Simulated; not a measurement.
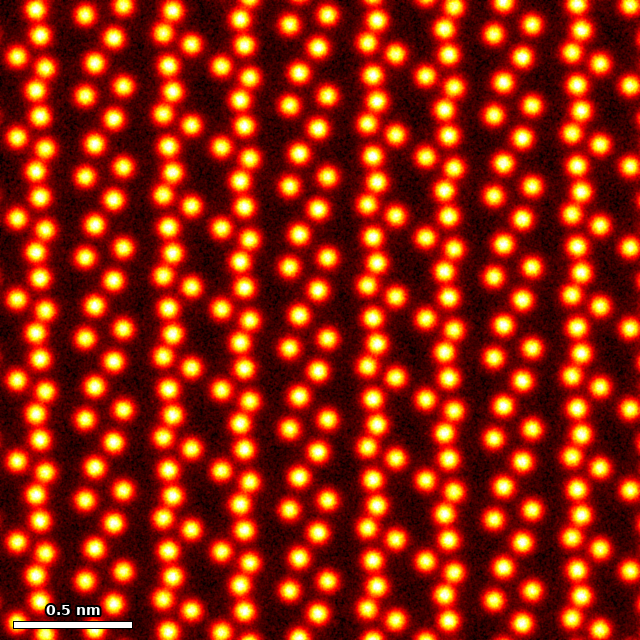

Dark-field STEM-like image of SiP (C2/m, No. 12). Simulated incoherent Z contrast: every atom adds Z^1.7 spread by a probe of 0.59 Å full width; channelling and multiple scattering are left out. The probe carries 15 % of its weight in a tail 2.5 times as wide. The display is stretched by a gamma of 0.65; percentages refer to the linear signal. Shot noise was added. Model: the end point of a relaxation (final pressure about 5 GPa) with DFT, PAW plane waves, pbe; the starting structure was generated, so it need not be a known form of this composition.

```yaml
crystal:
  lattice:
    - [14.26717, 0.00000, 0.00000]
    - [0.00000, 3.53053, 0.00000]
    - [-1.70331, 0.00000, 8.65963]
  atoms:
    - { symbol: Si, position: [0.07040, 0.00000, 0.09327] }
    - { symbol: Si, position: [0.42960, 0.50000, 0.90673] }
    - { symbol: Si, position: [0.12688, 0.50000, 0.42653] }
    - { symbol: Si, position: [0.37312, 0.00000, 0.57347] }
    - { symbol: Si, position: [0.24951, 0.50000, 0.28810] }
    - { symbol: Si, position: [0.25049, 0.00000, 0.71190] }
    - { symbol: P, position: [0.14933, 0.50000, 0.68589] }
    - { symbol: P, position: [0.35067, 0.00000, 0.31411] }
    - { symbol: P, position: [0.16124, 0.50000, 0.04629] }
    - { symbol: P, position: [0.33876, 0.00000, 0.95371] }
    - { symbol: P, position: [0.03293, 0.00000, 0.33479] }
    - { symbol: P, position: [0.46707, 0.50000, 0.66521] }
    - { symbol: Si, position: [0.57040, 0.50000, 0.09327] }
    - { symbol: Si, position: [0.92960, 0.00000, 0.90673] }
    - { symbol: Si, position: [0.62688, 0.00000, 0.42653] }
    - { symbol: Si, position: [0.87312, 0.50000, 0.57347] }
    - { symbol: Si, position: [0.74951, 0.00000, 0.28810] }
    - { symbol: Si, position: [0.75049, 0.50000, 0.71190] }
    - { symbol: P, position: [0.64933, 0.00000, 0.68589] }
    - { symbol: P, position: [0.85067, 0.50000, 0.31411] }
    - { symbol: P, position: [0.66124, 0.00000, 0.04629] }
    - { symbol: P, position: [0.83876, 0.50000, 0.95371] }
    - { symbol: P, position: [0.53293, 0.50000, 0.33479] }
    - { symbol: P, position: [0.96707, 0.00000, 0.66521] }
```

Along which zone axis is the crystal seen: [110], [100], [111] or [001]? (Directions equivalent by symmetry count as one.)

Answer. [110]. The projected cells are 3.43 × 8.67 Å, 93° for [110]; 1.77 × 8.66 Å, 90° for [100]; 3.44 × 4.07 Å, 96° for [111]; 3.53 × 7.22 Å, 104° for [001], and the image repeats as the [110] one does.

Timing: the run behind this (12 atoms in its input) took 37 s of wall time on 2 threads of Intel Xeon Platinum 8375C (Ice Lake). Launch command: `dft run input.yaml --threads 2 --pin off --max-ram 3584MiB --backend cpu --events-out ev --progress --plain --runs-dir out`. The host was shared, and the program was a development build.
